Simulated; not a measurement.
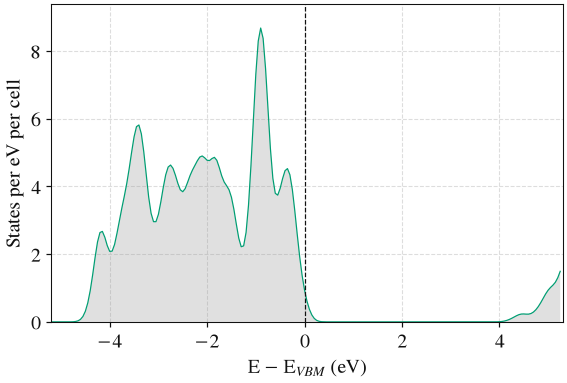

Density of states. Energies are counted from the top of the valence band. The curve is built from the levels of the k mesh with Gaussians 0.3 eV wide, which also blur the band edges.

Structure: SrHfO$_{3}$, space group Pm-3m, 5 atoms in the cell, cubic perovskite type; a = 4.12 Å, b = 4.12 Å, c = 4.12 Å, α = 90.00°, β = 90.00°, γ = 90.00°.

DFT, r2SCAN with spin-orbit coupling, plane waves, PAW, 6×6×6 k mesh, 500 eV cutoff.

**Is there a gap at the Fermi level, and how wide?**

There is a gap; over the k points computed it is 4.28 eV (indirect; the smallest direct gap is 4.41 eV).

**Where is the tallest peak of the filled states in the window?**

Within the window shown, the tallest peak of the filled states lies 0.9 eV under the valence-band top, at about 8.7 states per eV and cell.

**How wide is the upper valence band?**

The upper group of valence states starts about 4.4 eV under the valence-band top, with a gap beneath it; it holds about 18 electrons a cell.

The run behind this (5 atoms in its input) needed 7.3 s of wall time on one NVIDIA H100 GPU, with 2 threads of AMD EPYC 7R13 (Zen 3). The host was shared, and the program was a development build.
